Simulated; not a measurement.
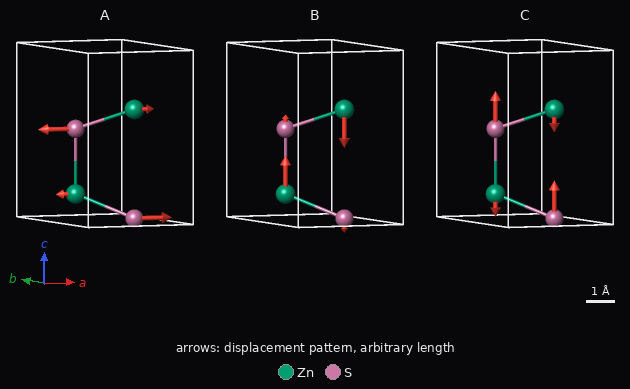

Modes of solid ZnS (a generated structure), space group P6₃mc (No. 186), at the zone centre (one member of each degenerate set). The red arrows give the relative displacements of the atoms. The picture is a ball-and-stick view of the cell of the calculation, seen from a free direction.

Level of theory: DFT PBE, scalar-relativistic, plane waves, PAW.

Frequencies are those without the non-analytic (LO–TO) term.

Give the symmetry species and the selection rules of each.

Answer. A is E₂, Raman-active by symmetry (268 cm⁻¹). B is B₁, silent by symmetry (neither infrared- nor Raman-active) (188 cm⁻¹). C is A₁, infrared- and Raman-active by symmetry (257 cm⁻¹).

The PBE phonon run behind this needed 10 min of wall time on one thread of Arm Neoverse V1, with a peak memory of 1.5 GiB. The host was shared with other jobs. The program was a development build.
